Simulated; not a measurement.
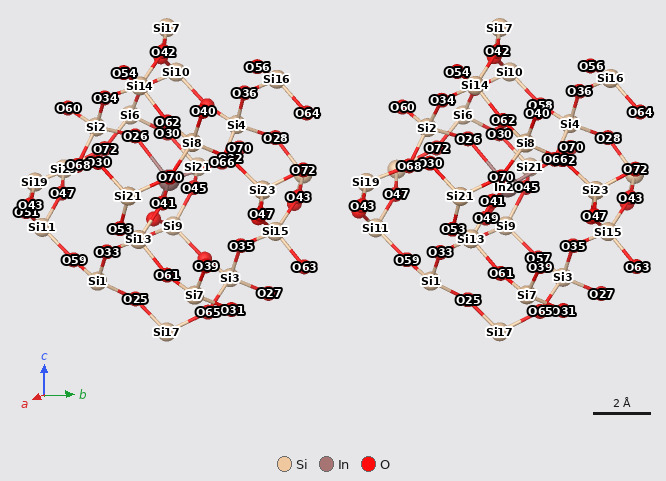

Two geometries of a defect cell of composition Si₂₃InO₄₈, drawn at one scale. One is the start of a relaxation, the other its converged end. A ball-and-stick model of the atoms within 5.8 Å of the atom that moves most (axes of the cell of the calculation (origin shifted)), seen slightly off an axis.

Theory: DFT, HSE06, PAW, plane waves. (plane-wave cutoff 420 eV; k-point mesh 1 × 1 × 1; mesh shifted by (0.25, 0.25, 0.25); collinear spin; atoms relaxed in a fixed cell; force threshold 0.03 eV/Å; at most 80 steps)

Question: Which of the two is the end point?

Answer: The right one is the relaxed one. The In atom moves most: 0.31 Å along [1 2 −2]. Largest moves by element: In 0.31 Å, O 0.18 Å, Si 0.09 Å. The cell stays as it was. Some distances before and after: In–O 2.013 → 2.232 Å, O–Si 1.607 → 1.683 Å, In–O 1.996 → 1.940 Å, In–O 2.010 → 1.968 Å. Bond angles that change, for instance: O–In–O 114.2° → 99.3°, Si–O–Si 137.5° → 150.1°, O–In–O 104.9° → 94.4°. The energy falls by 0.537 eV per cell of the calculation in 13 geometry steps. Largest force component: 0.59 eV/Å at the start, 0.023 eV/Å at the end.

Timing: the HSE06 relaxation behind this (72 atoms in its input) took 2.1 min on one NVIDIA GB200 GPU, with 8 threads of Arm Neoverse V2. Command: `dft run in.yaml --threads 8 --pin off --max-ram 118750MiB --runs-dir r --events-out ev --progress --plain --backend cuda --devices 0, --max-vram 170GiB`. The host was shared, so the time is rough. The program was a development build.
